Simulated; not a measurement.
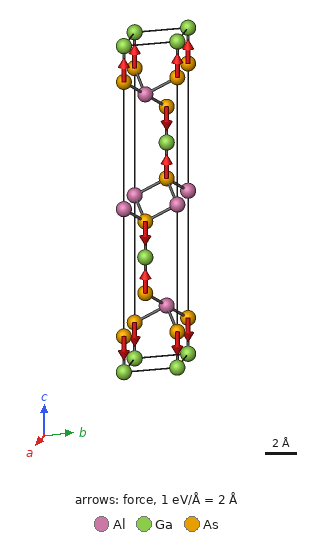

Starting geometry of crystalline AlGaAs2 (built on the AlCuO2-166 type type) with the computed forces as red arrows. Style: ball-and-stick. Shown: the conventional cell (3 times the calculation's cell), slightly off an axis. Lengths and directions refer to the drawn axes.

Computed with an electronic-structure code, DFT, PBEsol, plane waves, PAW. (plane-wave cutoff 420 eV; k-point mesh 6 × 6 × 6; occupations fermi dirac; smearing width 0.03 eV; no spin polarisation; cell and atoms relaxed; force threshold 0.01 eV/Å; at most 120 steps)

> Is this structure relaxed? If not, where do the atoms go?

It isn't relaxed: the largest force vector, on As atoms, is 0.85 eV/Å. The atoms end up moving mostly along the starting forces (cosine between the two patterns 1.00). Over 5 accepted moves (7 points after the start) the energy falls by 27.8 meV per atom. The largest force component goes from 0.85 to 0.0054 eV/Å. Pressure: 0.16 GPa at the start and 0.02 GPa at the end. The line search rejected the trial step at point 3 of the run, counted from 0. The SCF was repeated once at an unchanged geometry on a basis and grid sized afresh for the cell, which shifted the energy by 0.2 meV per atom at most. The largest moves relative to the cell, 0.030 Å, are those of As atoms. Al and Ga stay in place. The drawn cell changes as follows: a = b 3.756 → 3.904 Å (+3.9 %), c 22.394 → 21.432 Å (−4.3 %); the volume changes by +3.4 %. Near-neighbour distances that change, for instance: As–Ga 2.461 → 2.325 Å, Al–As 2.514 → 2.576 Å. The space group stays R-3m (No. 166).

The PBEsol relaxation behind this (4 atoms in its input) took 16 s (wall time) on 2 threads of AMD EPYC 7R13 (Zen 3), with a peak memory of 0.65 GiB. Launch command: `dft run input.yaml --threads 2 --pin off --max-ram 20275MiB --backend cpu --events-out ev --progress --plain --runs-dir out`. The host was shared with other jobs. The program was a development build.
